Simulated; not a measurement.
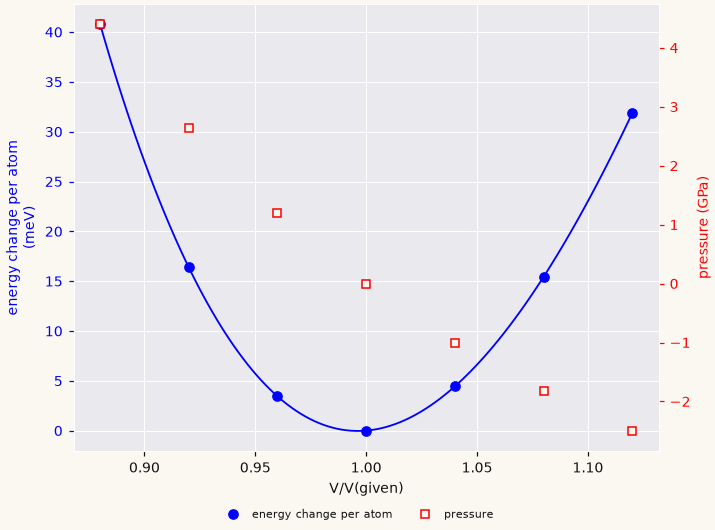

The plot gives the computed energy change per atom and pressure against V/V(given) for Yb, space group Im-3m (No. 229).

The given structure:
```yaml
crystal:
  lattice:
    - [-1.94135, 1.94135, 1.94135]
    - [1.94135, -1.94135, 1.94135]
    - [1.94135, 1.94135, -1.94135]
  atoms:
    - { symbol: Yb, position: [0.00000, 0.00000, 0.00000] }
```

Method: plane-wave DFT, scalar-relativistic PAW made under PBE with cores redone for the functional, no dispersion; the given relaxed cell is scaled uniformly, energy at zero smearing counts from the unscaled cell, pressure at the given Fermi-Dirac smearing is positive in compression. Level: LDA, no spin polarisation.

- wave cutoff: 420 eV
- smearing width: 0.1 eV
- k mesh: 13×13×13

V(given) is 29.27 Å³/atom.

> What equilibrium volume and bulk modulus follow from the curve?

A third-order Birch–Murnaghan fit gives V0 = 29.16 Å³/atom, B0 = 27.2 GPa and B′ = 3.6.

> What does the pressure do across the range?

It falls from 4.40 GPa at V/V(given) 0.88 to −2.50 GPa at 1.12, and changes sign near 1.00.

Run times: 7 timed runs behind this took 1.1 to 1.9 s of wall time each (median 1.1 s), on 2 threads (processor not recorded). The program was a development build.
